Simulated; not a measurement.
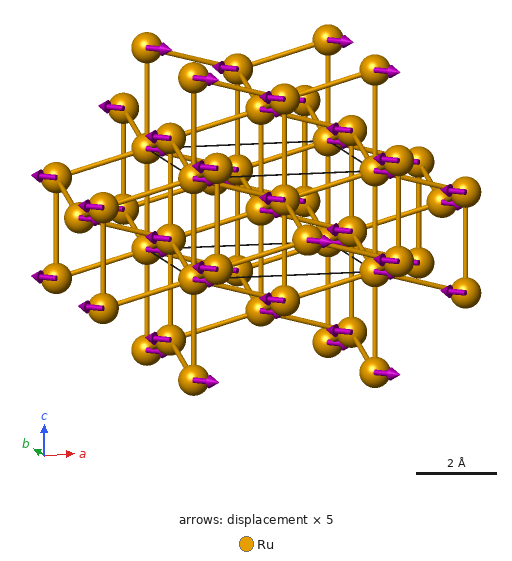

A relaxation of solid Ru (a generated structure, set up in I4_1/amd). The starting structure is drawn; purple arrows show the displacements (the part carried along by the change of the cell is left out), 5 times their true length.

The picture is a ball-and-stick view of the conventional cell (2 times the calculation's cell), seen slightly off an axis. Lengths and directions refer to the drawn axes.

Phase: beta-Sn type.

Theory: DFT, PBEsol, plane waves (420 eV) with PAW, scalar-relativistic. Set-up: plane-wave cutoff 420 eV; k-point mesh 14 × 14 × 10; occupations fermi dirac; smearing width 0.1 eV; no spin polarisation; cell and atoms relaxed; force threshold 0.01 eV/Å; at most 60 steps.

**What happened in the run?**

The largest moves relative to the cell, 0.15 Å, are those of Ru atoms. The volume changes by +0.3 %, with a = b 4.707 → 4.968 Å (+5.5 %), c 2.570 → 2.692 Å (+4.8 %), α 90.0° → 105.7°, β 90.0° → 105.7°, γ 90.0° → 105.9°. Near-neighbour distances that change, for instance: Ru–Ru 3.568 → 2.675 Å, Ru–Ru 3.042 → 2.536 Å, Ru–Ru 2.439 → 2.644 Å, Ru–Ru 2.570 → 2.692 Å. New near contacts form: Ru–Ru (3.57 → 2.67 Å). Among the angles between lasting bonds that change: Ru–Ru–Ru 94.0° → 60.8°, Ru–Ru–Ru 74.7° → 57.9°, Ru–Ru–Ru 105.3° → 122.1°. The space group (tolerance 0.01 Å) goes from I4_1/amd (No. 141) to Cmcm (No. 63). The energy falls by 1.329 eV per cell of the calculation in 17 accepted moves (19 points after the start). The largest force component goes from 0.0036 to under 0.0001 eV/Å. The pressure goes from 12.34 to 0.00 GPa. The SCF was repeated twice at an unchanged geometry on a basis and grid sized afresh for the cell, which shifted the energy by 69.9 meV per cell of the calculation at most. The program noted that a PAW file was made for another functional than the run's.

Cost: the PBEsol relaxation behind this (2 atoms in its input) took 87 s on 2 threads of Intel Xeon 6975P-C (Granite Rapids). The host was shared with other jobs. The program was a development build.
